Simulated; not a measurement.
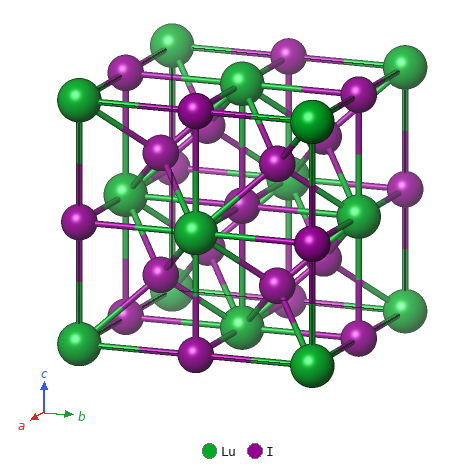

The crystal in a ball-and-stick representation, seen slightly off an axis. One conventional unit cell is framed, with atoms on its boundary repeated.

LuI3, D0₃ (BiF₃ or Fe₃Al type), space group Fm-3m (No. 225), a = 7.979 Å, b = 7.979 Å, c = 7.979 Å, α = 90.00°, β = 90.00°, γ = 90.00°. Starting structure: a structure type filled with these elements by a generator (whether the compound takes this form wasn't checked). Earlier steps of the study, as a rule a relaxation of our own, may have changed the cell and positions, so they can lie some per cent off the listed ones. It was run through an electronic-structure code as a DFT input.

This one geometry was computed with an electronic-structure code (DFT, plane waves, PAW) at six levels of theory: HSE06, PBE, PBEsol, LDA, PBE with spin-orbit coupling and r2SCAN.

Question: Which level gives the highest pressure at this volume, and what does that say about its equilibrium volume?

Answer: Highest: PBE (0.0 GPa), PBE with spin-orbit coupling (0.1 GPa) and r2SCAN (0.1 GPa), which points to the largest equilibrium volume. Lowest, with the smallest volume: LDA (-3.9 GPa). Levels within 0.5 GPa of each other can't be told apart.

Question: How does the band gap change with the level of theory?

Answer: LDA: a gap of 0.68 eV on the k-mesh; PBE with spin-orbit coupling: a gap of 0.69 eV on the k-mesh; PBEsol: a gap of 0.78 eV on the k-mesh; PBE: a gap of 0.87 eV on the k-mesh; r2SCAN: a gap of 1.34 eV on the k-mesh; HSE06: a gap of 1.59 eV on the k-mesh.

Question: Collect the results in a table.

Answer:
| level | cutoff (eV) | k-mesh of the run's cell | gap (eV) | pressure (GPa) |
| --- | --- | --- | --- | --- |
| HSE06 | 420 | 4×4×4 | 1.59 | -0.8 |
| PBE | 420 | 8×8×8 | 0.87 | 0.0 |
| PBEsol | 420 | 8×8×8 | 0.78 | -2.6 |
| LDA | 420 | 8×8×8 | 0.68 | -3.9 |
| PBE with spin-orbit coupling | 420 | 8×8×8 | 0.69 | 0.1 |
| r2SCAN | 500 | 8×8×8 | 1.34 | 0.1 |

Gaps are taken on the k-mesh, the band path or extra points of each run.

Wall times with 4 atoms in the input: PBE single point, 6 s; LDA single point, 7.4 s; PBEsol single point, 8.6 s; r2SCAN single point, 20 s; HSE06 single point, 55 s; PBE single point with spin-orbit coupling, 1.7 min. They ran on 2 threads of Arm Neoverse V1. Launch command: `dft run input.yaml --threads 2 --pin off --max-ram 2662MiB --backend cpu --events-out ev --progress --plain --runs-dir out`. Each time covers all that its run computed. The hosts were shared, so the times are rough. The program was a development build.
